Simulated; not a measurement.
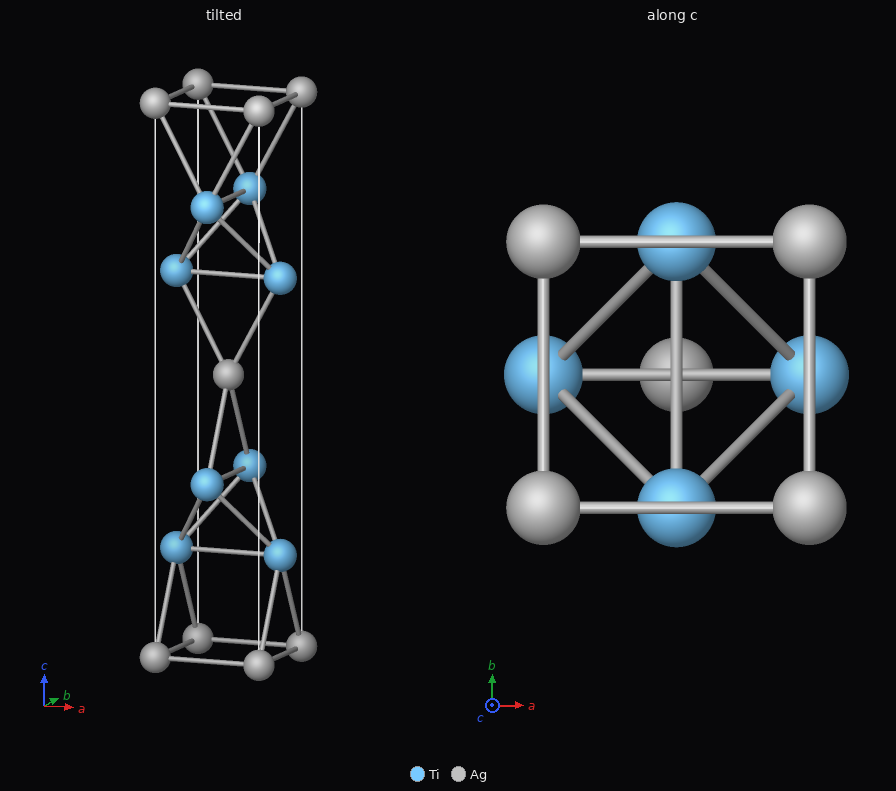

The image is a ball-and-stick drawing of a crystal, viewed slightly off an axis and along the c axis. The wireframe shows the conventional unit cell. Cell: a = 2.80 Å, b = 2.80 Å, c = 14.10 Å, α = 90.00°, β = 90.00°, γ = 90.00°.

The structure comes from a structure type filled with these elements by a generator (whether the compound takes this form wasn't checked). Earlier steps of the study may have refined or changed the cell and positions. It was the input of a calculation with the program.

Q: State composition, symmetry and coordination.

A: Chemical formula Ti2Ag. Space group P4_2/nmc (No. 137), lattice primitive tetragonal. One cell contains 4 Ti, 2 Ag, 6 atoms in all. Each Ti atom is coordinated by eight Ti and two Ag (about 2.8 Å to Ti, 2.9 Å to Ag). The Ag atoms are each bonded to four Ti and four Ag (about 2.9 Å to Ti, 2.8 Å to Ag). The bonds build a three-dimensional framework.

Method used: DFT PBE, scalar-relativistic, plane waves, PAW. It ran with cutoff 420 eV, k-point mesh 14×14×4, Gaussian smearing of 0.1 eV, no spin polarisation.

Q: Metal or not?

A: No gap: in this calculation bands cross the Fermi level.

Q: List the Bader charges.

A: Ti +0.27 e; Ag -0.55 e.

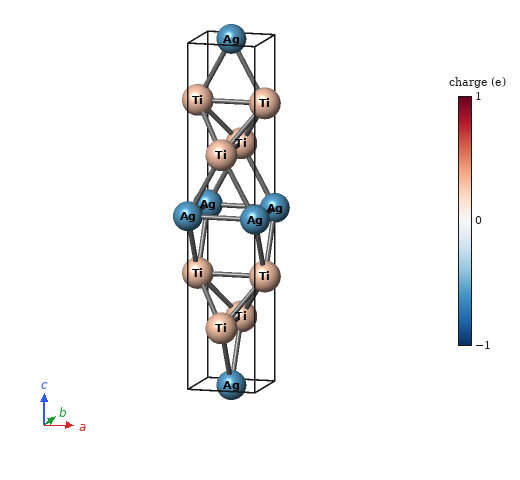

The atoms coloured by those charges. The run's cell of 6 atoms is drawn, so axes and origin can differ from the first picture.

Q: Is this an equilibrium geometry for the method given?

A: Yes. All forces vanish to within 0.01 eV/Å. The pressure is 0.0 GPa, close to zero.

Cost: the PBE single point behind this (6 atoms in its input) took 97 s of wall time on one thread of Arm Neoverse V2, with a peak memory of 0.82 GiB. The command was `dft run input.yaml --threads 1 --pin off --max-ram 2560MiB --backend cpu --events-out ev --progress --plain --runs-dir out`. The host was shared, so the time is rough. The program was a development build.
